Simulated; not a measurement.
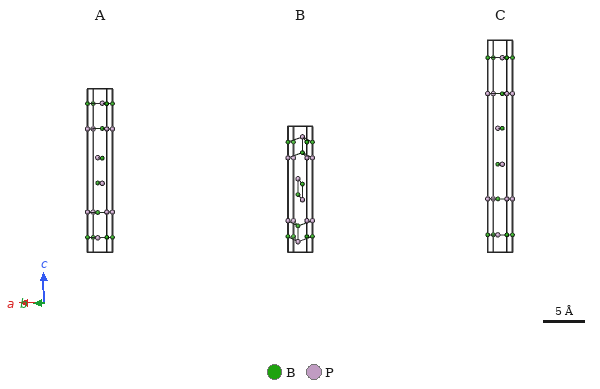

3 geometries from one relaxation of solid BP (a generated structure, set up in R-3m) (coarse preliminary run), in shuffled order. A ball-and-stick model of the conventional cell (3 times the calculation's cell), seen from a free direction. Lengths and directions refer to the drawn axes.

Level of theory: DFT PBE, scalar-relativistic, plane waves, PAW. Settings: plane-wave cutoff 420 eV; k-point mesh 6 × 6 × 6; occupations gaussian; smearing width 0.1 eV; no spin polarisation; cell and atoms relaxed; force threshold 0.04 eV/Å; at most 70 steps.

Order the frames from highest to lowest energy.

B, A, C. They are steps 0, 8, 25, at +417 meV per atom, +109 meV per atom relative to the last. The energy falls by 417 meV per atom in 21 accepted moves (25 points after the start). Largest force component: 2.4 eV/Å at the start, 0.00024 eV/Å at the end. Pressure: 18.65 GPa at the start and 0.03 GPa at the end. The line search rejected the trial step at point 19 of the run, counted from 0. The SCF was repeated 3 times at an unchanged geometry on a basis and grid sized afresh for the cell, which shifted the energy by 37.1 meV per atom at most. The largest moves relative to the cell, 1.13 Å, are those of B atoms. By element the largest moves are B 1.13 Å, P 0.04 Å. The drawn cell changes as follows: a = b 3.180 → 3.215 Å (+1.1 %), c 15.577 → 26.220 Å (+68.3 %); the volume changes by +72.1 %. Some distances before and after: B–B 2.248 → 4.823 Å, B–P 1.947 → 4.453 Å, B–P 1.947 → 1.856 Å. Near contacts open: B–P (1.95 → 4.45 Å). Among the angles between lasting bonds that change: B–P–B 109.5° → 120.0°, P–B–P 109.5° → 120.0°. The space group stays R-3m (No. 166). The run took 65 s on 1 thread of Intel(R) Xeon(R) Platinum 8259CL CPU @ 2.50GHz (Skylake/Cascade Lake), on a shared host, peak memory 0.49 GiB.
